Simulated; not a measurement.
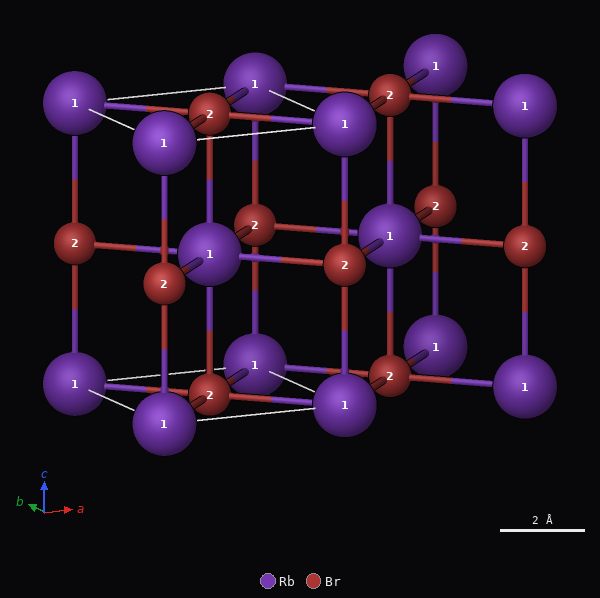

The structure as given in the input (ball-and-stick view of the cell 2 times as large as that of the calculation, set on its symmetry axes, repeated 2 × 1 × 1, seen at an oblique angle; atoms are numbered from 1 in the order of the input). Near neighbours in the crystal (not all of them lie inside the picture): Rb has 6 Br at 3.46 Å; Br has 6 Rb at 3.46 Å.

Band-structure calculation of RbBr

System: RbBr (Immm, 2 atoms in the cell).
Method: DFT, r2SCAN, plane waves, PAW, no spin polarisation.

The structure was built on a prototype by a generator. The geometry comes from this level: r2SCAN (a point of a series of strains). It belongs to a series of runs on one base structure; here: shear_xy strain -3.2%. Figures and captions count atoms from 1; the log counts them from 0 in places.

**The program's output**
```
scf.n_extra_bands = 4 over 8 filled bands (N_el = 16.0): the run solves 12 bands
Engine: dft, x86_64-unknown-linux-gnu
Pseudopotentials: kind: paw
Pseudopotential: Rb, paw, valence charge 9, recommended cutoff 500 eV (meta_gga), Rb.paw
Pseudopotential: Br, paw, valence charge 7, recommended cutoff 500 eV (meta_gga), Br.paw
Functional definition: r2SCAN
  parameter k0 = 0.174
  parameter k1 = 0.065
  parameter a1 = 4.9479
  exchange = r2scan_x(k0 = k0, k1 = k1, a1 = a1)
  correlation = r2scan_c
Crystal: 2 atoms, lattice volume = 82.881 Å³
Basis set: ecut = 500 eV, 2097 PW (Γ), exchange–correlation on 144×144×144 points (64 copies of the dense FFT grid, shifted against one another)
Bands: 12, of which v1, the nominal top of the filled ones, is band 8 counted from 1 (7 counted from 0)
Symmetry: 8 space group operations
Space group: Immm (ITA 71), of the structure as read, at distance tolerance 4.4e-5 Å
k-points: 46 of 216
Non-local potential: Rb, projectors of the file, l = 0: 3, l = 1: 2, l = 2: 2
Non-local potential: Br, projectors of the file, l = 0: 2, l = 1: 2, l = 2: 2
PAW form: soft (Blöchl's): semilocal exchange-correlation on the pseudo side does not see the compensation charge
PAW frozen core: Rb, regenerated for the run's functional (the file was generated under x = pbe(κ = 0.804, μ = 0.2195149727645171), c = pbe(β = 0.06672455060314922))
PAW frozen core: Br, regenerated for the run's functional (the file was generated under x = pbe(κ = 0.804, μ = 0.2195149727645171), c = pbe(β = 0.06672455060314922))
PAW one-centre angular grid: Rb, 302 points (default); XC on 160 Gauss nodes
PAW one-centre angular grid: Br, 302 points (default); XC on 160 Gauss nodes
Initial density: superposition of atomic densities (neutral atoms: chi_scale 0, normalization atom), corrected by the library's trained network
Initial wavefunctions: pseudopotential atomic-orbital guess
Functional: x = r2scan, c = r2scan; τ floored in thin density (d = 2e-4 eV/Å³)
SCF iter   1: F=—  HF=-6074.815206 eV  |F-HF|=—  |Δ(HF+E_count)|=         —  Δρ=2.50e-3  dr2=2.45e-3  dr2_τ=2.64e-3  ethr=1.77e-3  ⟨swp⟩=6.3  Hψ=3320  notcnv=0  defer=83
preconditioner: auto → none  [insulator: Δε(μ)=4.956 eV  Ē_g=14.146 eV  n_scr=14 (ndim 8)  ℏωp=15.3 eV  f_vac=0.085  ε∞_Penn≈2.2]
SCF iter   2: F=—  HF=-6074.831642 eV  |F-HF|=—  |Δ(HF+E_count)|=   1.64e-2  Δρ=1.37e-3  dr2=4.47e-4  dr2_τ=8.92e-5  ethr=1.53e-5  ⟨swp⟩=3.2  Hψ=1506  notcnv=0  defer=92
SCF iter   3: F=—  HF=-6074.831909 eV  |F-HF|=—  |Δ(HF+E_count)|=   2.67e-4  Δρ=2.99e-4  dr2=4.56e-5  dr2_τ=1.15e-5  ethr=2.79e-6  ⟨swp⟩=2.8  Hψ=953  notcnv=0  defer=92
SCF iter   4: F=—  HF=-6074.831922 eV  |F-HF|=—  |Δ(HF+E_count)|=   1.25e-5  Δρ=2.22e-5  dr2=4.49e-7  dr2_τ=5.36e-8  ethr=2.85e-7  ⟨swp⟩=2.1  Hψ=739  notcnv=0  defer=89
iter 5 did not close the SCF: its close was put off for the readings that it lacked (scf_convergence_deferred on its scf_iter line)
SCF iter   5: F=-6074.831923 eV  HF=-6074.831923 eV  |F-HF|=2.98e-8  |Δ(HF+E_count)|=   8.17e-7  Δρ=6.99e-6  dr2=2.35e-8  dr2_τ=1.23e-8  ethr=2.81e-9  ⟨swp⟩=2.0  Hψ=928  notcnv=0  defer=92
SCF iter   6: F=-6074.831923 eV  HF=-6074.831923 eV  |F-HF|=1.23e-9  |Δ(HF+E_count)|=   3.56e-8  Δρ=2.34e-6  dr2=2.48e-9  dr2_τ=1.24e-9  ethr=1.47e-10  ⟨swp⟩=11.3  Hψ=5147  notcnv=0
SCF 1 converged in 6 iterations: F = -6074.831923 eV  dr2 = 2.48e-9
  greatest PAW one-centre occupation: 0.973 electrons in one spin orbital (limit 2), on the Rb atom at site 0 (counted from 0), in its partial waves of l = 0
```

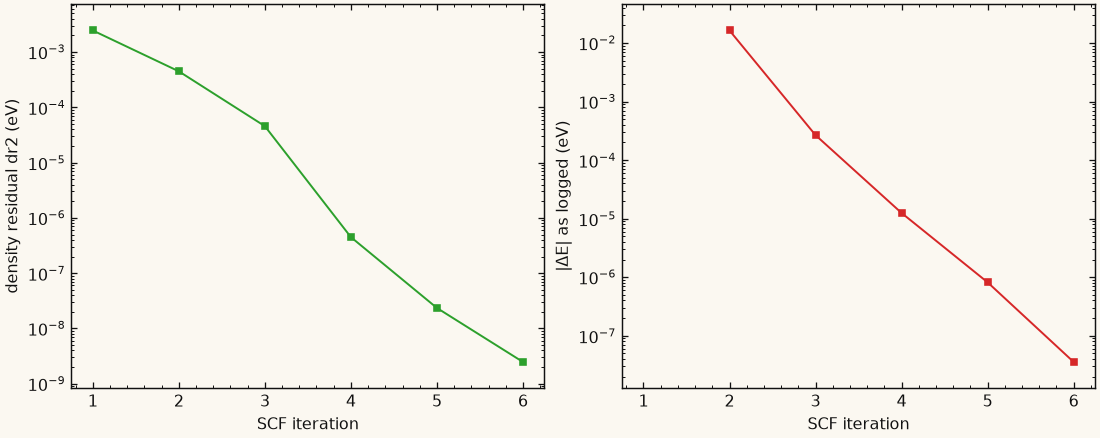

Convergence of the self-consistent field: density residual dr2 and size of the energy change against the SCF iteration. The residual falls at every step.

```
NSCF: frozen V_eff on 6 k-points
SCF converged after 6 iterations
Free energy (F): -6074.831923 eV
Harris-Foulkes:  -6074.831923 eV  (|F-HF|=1.23e-9)
Internal energy: -6074.831923 eV  (E = F + TS)
E sigma→0 (E₀):  -6074.831923 eV
Fermi energy:    0.650709 eV
--- Per-component energies (eV) ---
  E_band       = -120.636753
  E_kinetic    = 328.074736
  E_local      = -810.587739  (includes V_loc(G=0)·N_el)
  E_nonlocal   = 241.930335
  E_hartree    = 210.486299
  E_xc         = -376.602570
  E_vxc        = -267.214800  (∫ρ·V_xc dr)
  E_paw        = -4904.909116  (= ΣΔE_a)
  E_vpaw       = -48.070821  (= ΣTr[D̂ρ^β])
  E_aug_tail   = -0.000000  (compensation charges beyond the density's cutoff)
  E_vtau       = 14.259788  (kinetic-family band-sum trace: ∫τ·v_τ [+ j·A + Jᵃ·Aᵃ] dr)
  E_ewald      = -762.918747
  E_core_change = -0.305121  (= ΣΔE_core)
  E_smearing   = -0.000000  (= −TS)
  E_closure    = -0.000000  (closes the sum)
  Σ components = -6074.831923   (vs F -6074.831923, Δ=0.00e0)
--- Forces (eV/Å), atoms counted from 1 ---
  atom   1  Rb     0.00000000     0.00000000     0.00000000
  atom   2  Br     0.00000000     0.00000000    -0.00000000
  max |Σ_I F_I| component: 3.06e-30 eV/Å
--- Stress (GPa, compression-positive) ---
        0.024965       0.127742       0.000000
        0.127742       0.024965       0.000000
        0.000000       0.000000       0.020775
  P = ⅓ Tr σ = 0.0236 GPa (0.236 kbar)
--- Band table (eV; the first three rows and the last of 46) ---
  k-point 0: bands = ["-24.6325", "-11.9459", "-8.1421", "-8.1415", "-8.1406", "0.5996", "0.6228", "0.6507", "5.5143", "8.3695", "8.4993", "8.6304"]
  k-point 1: bands = ["-24.6304", "-11.9538", "-8.1446", "-8.1417", "-8.1322", "0.3600", "0.5103", "0.5445", "6.1377", "8.3516", "8.7076", "8.8846"]
  k-point 2: bands = ["-24.6260", "-11.9694", "-8.1502", "-8.1439", "-8.1133", "-0.0982", "0.3418", "0.3789", "7.3413", "8.4343", "9.6516", "9.8380"]
  k-point 45: bands = ["-24.6220", "-11.8942", "-8.3014", "-8.2071", "-8.2022", "0.1511", "0.4334", "0.5004", "6.7152", "8.4591", "10.1899", "10.6233"]
```

**File bands.tsv**
```
# k_distance	band_0	band_1	band_2	band_3	band_4	band_5	band_6	band_7	band_8	band_9	band_10	band_11
# fermi_ev = 0.650709
# lock_threshold_ev = 1e-6
# [0, 0, 0] at k_distance = 0.000000
# [0.5, 0, 0.5] at k_distance = 0.908111
# [0.625, 0.25, 0.625] at k_distance = 1.229114
# [0.375, 0.375, 0.75] at k_distance = 1.779181
# [0.5, 0.5, 0.5] at k_distance = 2.338115
# [0.5, 0.25, 0.75] at k_distance = 2.980122
# levels_relative_to = fermi_ev
# free_energy_ev = -6074.831923
# largest_residual_norms_ev = 1.018e-3 2.354e-3 1.594e-3 1.698e-3 1.937e-3 1.789e-3 1.975e-3 1.949e-3 1.976e-3 3.176e-3 2.403e-3 3.346e-3
0.000000	-25.283256	-12.596599	-8.792769	-8.792165	-8.791282	-0.051079	-0.027899	0.000000	4.863542	7.718780	7.848581	7.979661
0.908111	-25.272638	-12.544275	-8.954433	-8.855281	-8.854229	-0.500571	-0.186069	-0.184948	6.065552	7.799682	9.539407	9.955049
1.229114	-25.272766	-12.570744	-8.926201	-8.833248	-8.816430	-0.488924	-0.435734	-0.275319	6.785350	8.552793	8.782360	9.563943
1.779181	-25.272590	-12.568639	-8.923722	-8.834104	-8.823452	-0.475429	-0.431845	-0.311816	6.820325	8.510443	8.836047	9.600965
2.338115	-25.274498	-12.627731	-8.803694	-8.795654	-8.754683	-0.944994	-0.388649	-0.350008	7.192313	8.193631	10.048601	10.246595
2.980122	-25.272579	-12.569562	-8.904238	-8.903596	-8.773998	-0.480163	-0.370564	-0.368700	7.514230	7.514685	8.987711	9.285053
```

**File rho_z.tsv**
```
# z_ang	rho[e/angstrom^3]
# format = dft-planar-average/11
# lattice	-0.055719300	3.460826091	3.460826091
# lattice	3.460826091	-0.055719300	3.460826091
# lattice	3.405106791	3.405106791	0.000000000
# sites	2
# site	37	0.000000000	0.000000000	0.000000000
# site	35	3.405106791	3.405106791	3.460826091
0.000000	2.739424e-1
0.133765	2.727976e-1
0.267530	2.677943e-1
0.401296	2.556080e-1
0.535061	2.342370e-1
0.668826	2.053779e-1
0.802591	1.742800e-1
0.936357	1.473877e-1
1.070122	1.297389e-1
1.203887	1.237091e-1
1.337652	1.290619e-1
1.471418	1.433511e-1
1.605183	1.623043e-1
1.738948	1.807892e-1
1.872713	1.946635e-1
2.006478	2.024553e-1
2.140244	2.054169e-1
2.274009	2.059478e-1
2.407774	2.059112e-1
2.541539	2.059478e-1
2.675305	2.054169e-1
2.809070	2.024553e-1
2.942835	1.946635e-1
3.076600	1.807892e-1
3.210365	1.623043e-1
3.344131	1.433511e-1
3.477896	1.290619e-1
3.611661	1.237091e-1
3.745426	1.297389e-1
3.879192	1.473877e-1
4.012957	1.742800e-1
4.146722	2.053779e-1
4.280487	2.342370e-1
4.414253	2.556080e-1
4.548018	2.677943e-1
4.681783	2.727976e-1
```

**File v_z.tsv**
```
# z_ang	v_es[eV]	v_tot[eV]
# format = dft-planar-average/11
# xc	r2scan
# density_cutoff_ev	2000
# datasets	Rb=:simpson_from_first_knot:soft:shift=0	Br=:simpson_from_first_knot:soft:shift=0
# lattice	-0.055719300	3.460826091	3.460826091
# lattice	3.460826091	-0.055719300	3.460826091
# lattice	3.405106791	3.405106791	0.000000000
# sites	2
# site	37	0.000000000	0.000000000	0.000000000
# site	35	3.405106791	3.405106791	3.460826091
0.000000	-4.334800e0	-1.198389e1
0.133765	-4.015451e0	-1.168047e1
0.267530	-3.107761e0	-1.077071e1
0.401296	-1.756463e0	-9.383295e0
0.535061	-1.787951e-1	-7.744107e0
0.668826	1.380293e0	-6.058387e0
0.802591	2.709598e0	-4.587072e0
0.936357	3.685986e0	-3.506378e0
1.070122	4.299846e0	-2.807859e0
1.203887	4.614618e0	-2.454869e0
1.337652	4.612583e0	-2.484798e0
1.471418	4.210459e0	-2.965117e0
1.605183	3.425617e0	-3.902951e0
1.738948	2.420767e0	-5.169692e0
1.872713	1.403409e0	-6.547147e0
2.006478	5.273531e-1	-7.822360e0
2.140244	-1.262122e-1	-8.832086e0
2.274009	-5.257927e-1	-9.474140e0
2.407774	-6.599003e-1	-9.693751e0
2.541539	-5.257927e-1	-9.474140e0
2.675305	-1.262122e-1	-8.832086e0
2.809070	5.273531e-1	-7.822360e0
2.942835	1.403409e0	-6.547147e0
3.076600	2.420767e0	-5.169692e0
3.210365	3.425617e0	-3.902951e0
3.344131	4.210459e0	-2.965117e0
3.477896	4.612583e0	-2.484798e0
3.611661	4.614618e0	-2.454869e0
3.745426	4.299846e0	-2.807859e0
3.879192	3.685986e0	-3.506378e0
4.012957	2.709598e0	-4.587072e0
4.146722	1.380293e0	-6.058387e0
4.280487	-1.787951e-1	-7.744107e0
4.414253	-1.756463e0	-9.383295e0
4.548018	-3.107761e0	-1.077071e1
4.681783	-4.015451e0	-1.168047e1
```

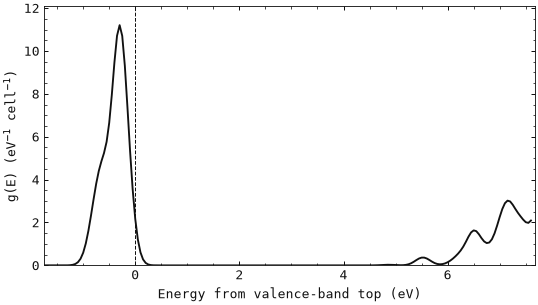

Density of states (the curve is built from the levels of the k mesh with Gaussians 0.3 eV wide, which also blur the band edges), with energies from the valence-band top. There is a gap of 4.86 eV on the k-point mesh. Small ripples come from the finite k-point mesh.

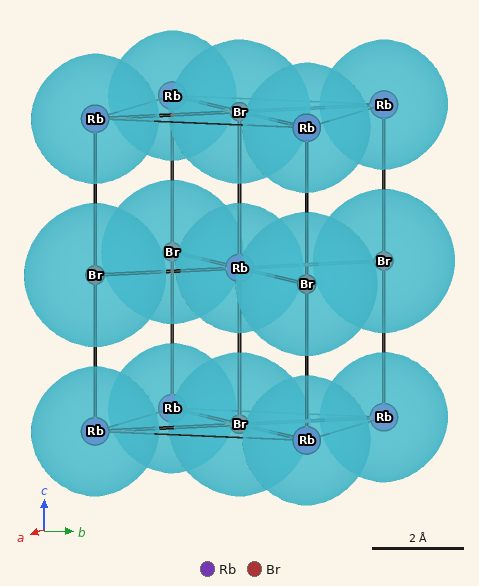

Isosurface of the valence pseudo-density at 0.1 e/Å³ (cyan), seen slightly off an axis. Sticks mark near contacts. The outline is the cell set on symmetry axes. At this value the density breaks into separate islands; it holds about 90 % of the electrons treated as valence (semicore included). It is pinched off along the Rb–Br (3.46 Å) contacts. On the grid the lowest density along these lines, outside the cores, is 0.07 e/Å³ (Rb–Br, 3.46 Å). In a PAW calculation such maps are meaningful between the atoms, not at the nuclei.

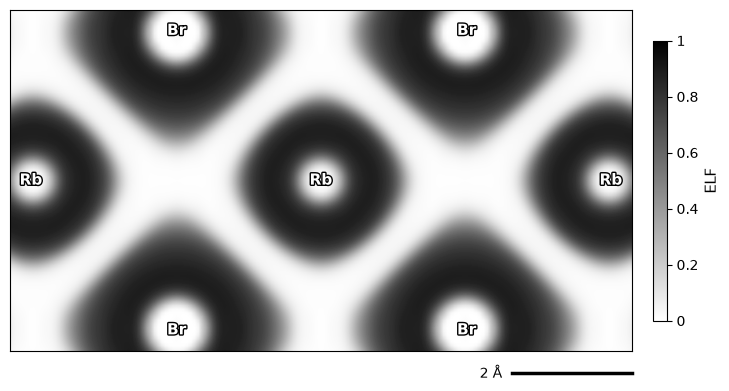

ELF on the (001) plane of the conventional cell. The plane passes through Rb and Br nuclei. The strong features right at Rb lie inside the PAW spheres (semicore, d or f shells) and say nothing about bonding.

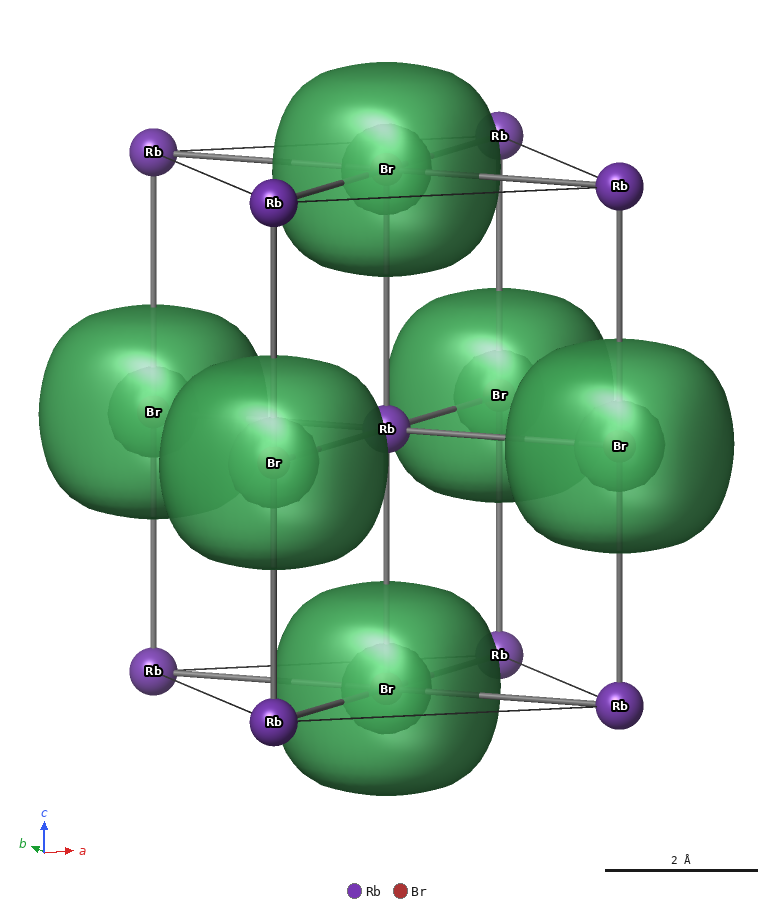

Isosurface of the electron localisation function at 0.65 (green), seen slightly off an axis. Only the valence region is drawn (cores and ρ < 0.01 e/Å³ removed). Sticks mark near contacts. The outline is the cell set on symmetry axes.

The run was set up as follows.

**Input file**
```yaml
crystal:
  lattice:
    - [-0.0557193001, 3.4608260907, 3.4608260907]
    - [3.4608260907, -0.0557193001, 3.4608260907]
    - [3.4051067907, 3.4051067907, 0.0]
  atoms:
    - { symbol: Rb, position: [0.0, 0.0, 0.0] }
    - { symbol: Br, position: [0.5, 0.5, 0.5] }
kpoints:
  mp_grid: { grid: [6, 6, 6] }
  band_path:
    path:
      - [0.0, 0.0, 0.0]
      - [0.5, 0.0, 0.5]
      - [0.625, 0.25, 0.625]
      - [0.375, 0.375, 0.75]
      - [0.5, 0.5, 0.5]
      - [0.5, 0.25, 0.75]
    npoints: 1
hamiltonian:
  xc: r2scan
scf:
  occupations: { method: fixed }
  n_extra_bands: 4
output:
  forces: true
  stress: true
  eigenvalues: true
  write_density: true
  write_potential: true
  elf: true
  volumetric_format: npy
```

Launch command:
```bash
dft run input.yaml --threads 4 --pin off --max-ram 3686MiB --backend cpu --events-out ev --progress --plain --runs-dir out
```

**Summary**

- outcome: converged
- space group (tolerance 0.01 Å): Immm (71)
- electrons treated: 16
- free energy: −6074.8319 eV
- Fermi energy: 0.651 eV
- gap on the k-point mesh: 4.86 eV
- pressure: 0.02 GPa
- largest force (length of the vector): under 0.001 eV/Å
- hardware: 4 threads of an x86-64 CPU, shared host
- wall time: 9.4 s (CPU time 18 s)
- peak memory: 0.59 GiB
